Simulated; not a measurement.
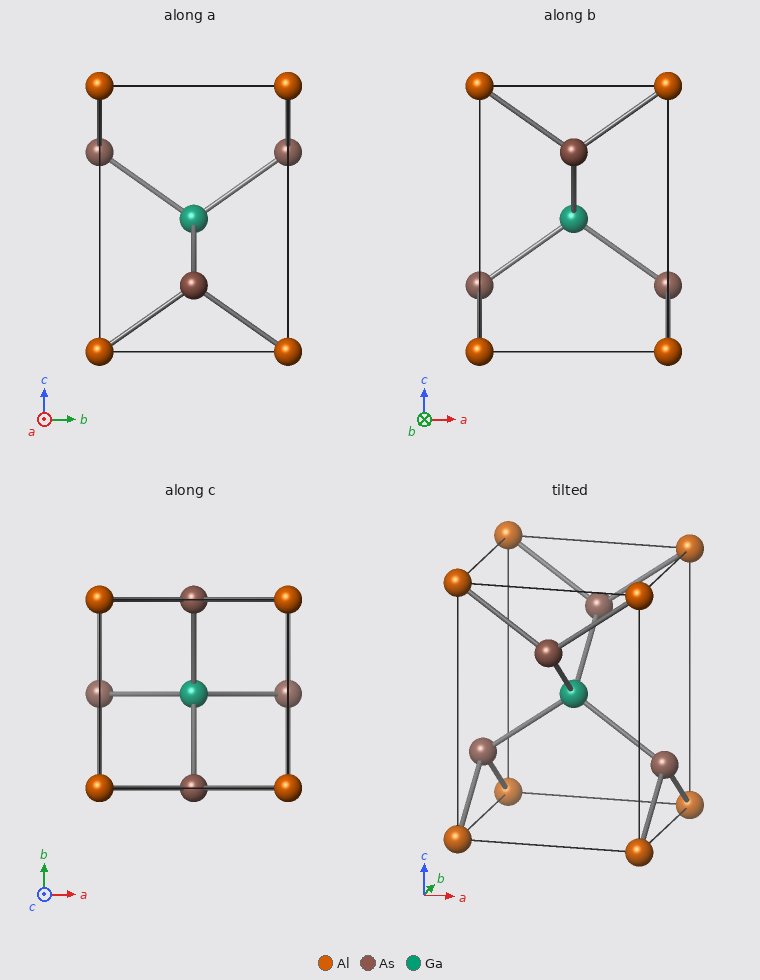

Ball-and-stick model, viewed along the a axis, along the b axis, along the c axis and slightly off an axis. The wireframe shows the conventional unit cell.

Lattice parameters: a = 4.016 Å, b = 4.016 Å, c = 5.662 Å, α = 90.00°, β = 90.00°, γ = 90.00°. Put a along x and b in the xy plane.

Set out the cell and atoms as a POSCAR file.

```
Al As Ga
1.0
     4.016    0.000    0.000
     0.000    4.016    0.000
     0.000    0.000    5.662
Al As Ga
1 2 1
Direct
  0.0000 0.0000 0.0000
  0.0000 0.5000 0.2493
  0.5000 0.0000 0.7507
  0.5000 0.5000 0.5000
```

The structure was taken from a structure type filled with these elements by a generator (whether the compound takes this form wasn't checked). Earlier steps of the study may have refined or changed the cell and positions. It went into a calculation with the program.
